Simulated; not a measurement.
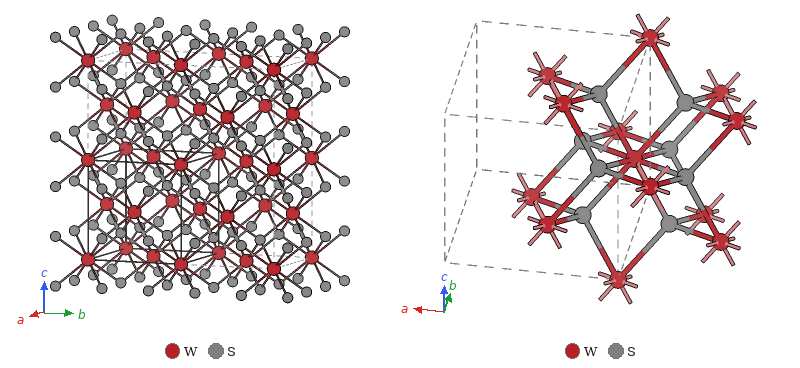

Left: the structure. Right: its underlying net. Nodes are coloured by element. Edges to nodes outside the piece are drawn as stubs.

The compound is WS₂ (space group Fm-3m, No. 225), taken as the end point of a relaxation with DFT PBE, scalar-relativistic, plane waves, PAW; the starting structure was generated, so it need not be a known form of this composition.

Bonds are taken as S–W below 2.9 Å. The graph is simplified in the usual way: terminal and isolated atoms are pruned, two-connected atoms become edges.

The result is a binodal (4,8)-connected, three-periodic net: S is a 4-connected node; W is an 8-connected node, in the ratio 2:1. It is the flu net, known from fluorite. It is a single net, without interpenetration.

```csv
node,links,point symbol,coordination sequence
S,4,4⁶,4 22 24 82 64
W,8,4¹²·6¹²·8⁴,8 12 48 42 128
```

The PBE cell relaxation behind this (3 atoms in its input) needed 42 s on one thread of Arm Neoverse V2, with a peak memory of 0.45 GiB. The host was shared, and the program was a development build.
